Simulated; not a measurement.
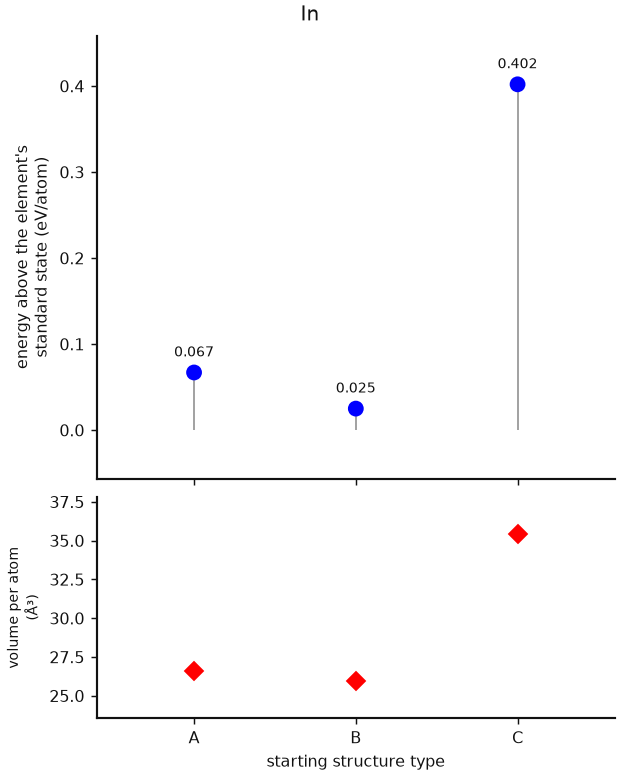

Plotted: energy above the element's standard state of each starting structure type, with the volume per atom below, for In. The labels are replaced by letters. In alphabetical order the cases are: beta-tin type; diamond type; omega type.

Computed with an electronic-structure code: a formula put on the sites of a structure type, uncorrected energy per atom over the elements' standard states (H N O F Cl as gases), plane-wave PAW DFT, cell and atoms relaxed at 0 K and 0 GPa, spin start parallel or as listed, metals to 4 meV/atom. Level: PBEsol, no spin polarisation.

| setting | value |
| --- | --- |
| wave cutoff | 420 eV |

The names give the starting types; a cell can relax into another structure.

**Which letter stands for which starting structure type?**

A: beta-tin type (0.067 eV/atom); B: omega type (0.025 eV/atom); C: diamond type (0.402 eV/atom).

Time and hardware: 3 timed runs behind this (PBEsol cell relaxation; inputs of 2 to 3 atoms) took 8.4 to 87 s of wall time each, on one thread (processor not recorded). The program was a development build.
